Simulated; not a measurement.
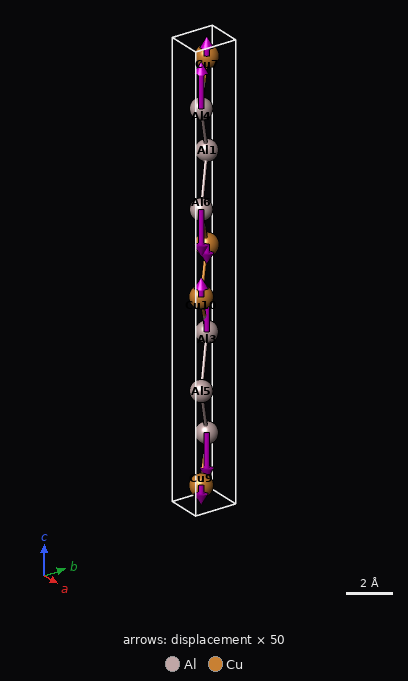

This is a relaxation of crystalline Al3Cu2 (a generated structure, set up in P6_3/mmc). The starting structure is drawn; purple arrows show the displacements (the part carried along by the change of the cell is left out), 50 times their true length.

Style: ball-and-stick. Shown: the cell of the calculation, slightly off an axis.

All numbers below come from DFT PBE, scalar-relativistic, plane waves, PAW.

Input file:
```yaml
crystal:
  lattice:
    - [2.8269768117, 0.0, 0.0]
    - [-1.4134884058, 2.4482337348, 0.0]
    - [0.0, 0.0, 21.1347285925]
  atoms:
    - { symbol: Al, position: [0.3333333333, 0.6666666667, 0.75] }
    - { symbol: Al, position: [0.3333333333, 0.6666666667, 0.1412101329] }
    - { symbol: Al, position: [0.3333333333, 0.6666666667, 0.3587898671] }
    - { symbol: Al, position: [0.6666666667, 0.3333333333, 0.8587898671] }
    - { symbol: Al, position: [0.6666666667, 0.3333333333, 0.25] }
    - { symbol: Al, position: [0.6666666667, 0.3333333333, 0.6412101329] }
    - { symbol: Cu, position: [0.3333333333, 0.6666666667, 0.952987882] }
    - { symbol: Cu, position: [0.3333333333, 0.6666666667, 0.547012118] }
    - { symbol: Cu, position: [0.6666666667, 0.3333333333, 0.047012118] }
    - { symbol: Cu, position: [0.6666666667, 0.3333333333, 0.452987882] }
basis:
  ecutwfc: 420
kpoints:
  mp_grid: { grid: [18, 18, 2] }
hamiltonian:
  xc: pbe
scf:
  occupations: { method: gaussian, width: 0.1 }
output:
  forces: true
  stress: true
  eigenvalues: true
relax:
  adjacent_minimum: "off"
  f_tol: 0.01
  max_steps: 80
  cell: { stress_tol: 0.05 }
```

Run as
```bash
dft run input.yaml --threads 1 --pin off --max-ram 2560MiB --backend cpu --events-out ev --progress --plain --runs-dir out
```

### Which element moves most?

Aluminium: up to 0.044 Å, against 0.019 Å for copper.

### What did the optimiser do to the structure, and how much energy did it gain?

The energy falls by 52.3 meV per cell of the calculation in 5 accepted moves (6 points after the start). The largest force component goes from 0.19 to 0.00084 eV/Å. Pressure: −0.69 GPa at the start and −0.01 GPa at the end. The SCF was repeated once at an unchanged geometry on a basis and grid sized afresh for the cell, which shifted the energy by 0.1 meV per cell of the calculation at most. The largest moves relative to the cell, 0.044 Å, are those of Al2, Al3, Al4 and Al6. Al3 goes along +c. Largest moves by element: Al 0.044 Å, Cu 0.019 Å. The drawn cell changes as follows: a = b 2.827 → 2.778 Å (−1.7 %), c 21.135 → 21.775 Å (+3.0 %); the volume changes by −0.5 %. Near-neighbour distances that change, for instance: Al1–Al4 2.820 → 2.897 Å, Cu10–Cu10 2.827 → 2.778 Å, Al1–Al1 2.827 → 2.778 Å, Al2–Cu9 2.574 → 2.584 Å. The space group stays P6_3/mmc (No. 194).

The PBE cell relaxation behind this (10 atoms in its input) took 4.8 min on one thread of Arm Neoverse V2, with a peak memory of 0.68 GiB. The host was shared, and the program was a development build.
